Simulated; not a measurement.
System: Os, space group P6/mmm (No. 191).

Structure:
```
Os
1.0
     4.33822    0.00000    0.00000
    -2.16911    3.75700    0.00000
     0.00000    0.00000    2.73184
Os
3
Direct
  0.00000 0.00000 0.00000
  0.33333 0.66667 0.50000
  0.66667 0.33333 0.50000
```

How it was computed, with an electronic-structure code: plane-wave DFT, scalar-relativistic PAW made under PBE with cores redone for the functional, no dispersion; the given relaxed cell is scaled uniformly, energy at zero smearing counts from the unscaled cell, pressure at the given Fermi-Dirac smearing is positive in compression. Level: RPBE, no spin polarisation.

```tsv
setting	value
wave cutoff	420 eV
smearing width	0.1 eV
k mesh	10×10×13
```

V(given) is 14.84 Å³/atom.

Predict the energy change per atom against V/V(given). The V/V(given) takes the values 0.88, 0.92, 0.96, 1.00, 1.04, 1.08, 1.12.

A third-order Birch–Murnaghan fit gives V0 = 14.83 Å³/atom, B0 = 358 GPa and B′ = 4.8. The energy change per atom is 301 meV at V/V(given) 0.88 and 194 meV at 1.12; the lowest computed point is at V/V(given) 1.00 (0 meV).

```tsv
V/V(given)	energy change per atom (meV)
0.88	301
0.92	122
0.96	28
1.00	0
1.04	26
1.08	93
1.12	194
```

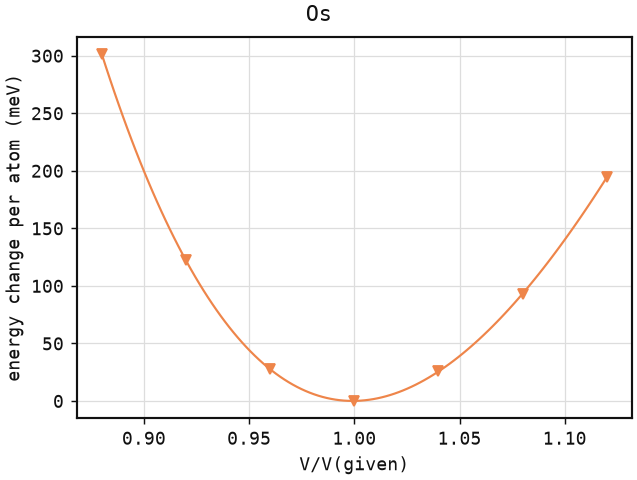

Run times: 7 timed runs behind this (RPBE equation of state; inputs of 3 atoms) took 2.8 to 3.9 s of wall time each (median 3.1 s), on 2 threads of Arm Neoverse V1. The hosts were shared, so the times are rough. The program was a development build.
